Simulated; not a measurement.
Consider In$_{3}$SbAs$_{4}$.

```
CELL_PARAMETERS angstrom
5.68050 0.00000 0.00000
0.00000 5.68050 0.00000
0.00000 0.00000 5.68050
ATOMIC_POSITIONS crystal
In 0.00000 0.50000 0.50000
In 0.50000 0.00000 0.50000
In 0.50000 0.50000 0.00000
Sb 0.00000 0.00000 0.00000
As 0.50000 0.50000 0.50000
As 0.50000 0.00000 0.00000
As 0.00000 0.00000 0.50000
As 0.00000 0.50000 0.00000
```

Space group Pm-3m; a cell that goes back to a database of computed crystals (as listed there, or changed since), not necessarily the ambient phase; started from the Mg3NiO4-221 prototype, which need not be the ambient phase.

Level of theory: DFT, PBEsol, plane waves, PAW.

Predict the valence pseudo-density and electron localisation function between the atoms.

In–As (2.84 Å): ρ is about 0.28 e/Å³ halfway; the ELF is about 0.45 at the midpoint and 0.20 at its lowest between the atoms.
Sb–As (2.84 Å): ρ is about 0.32 e/Å³ halfway; the ELF is about 0.55 at the midpoint.

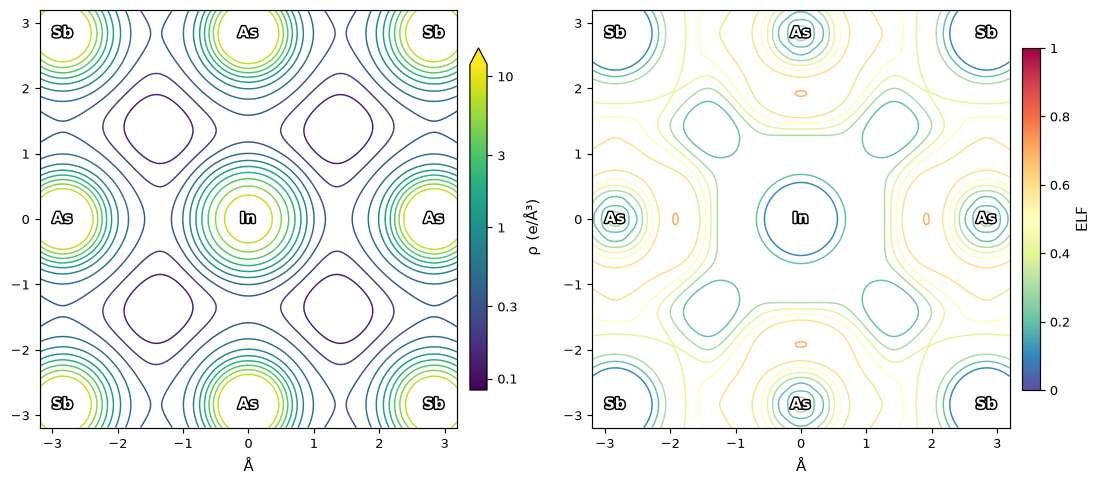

Computed valence pseudo-density and electron localisation function on the (100) plane of the conventional cell, in this order. 

Timing: the PBEsol relaxation behind this (8 atoms in its input) took 32 s of wall time on 4 threads of Intel Xeon at 2.5 GHz (Skylake/Cascade Lake), with a peak memory of 0.82 GiB. Command: `dft run input.yaml --threads 4 --pin off --max-ram 4608MiB --backend cpu --events-out ev --progress --plain --runs-dir out`. The host was shared, and the program was a development build.
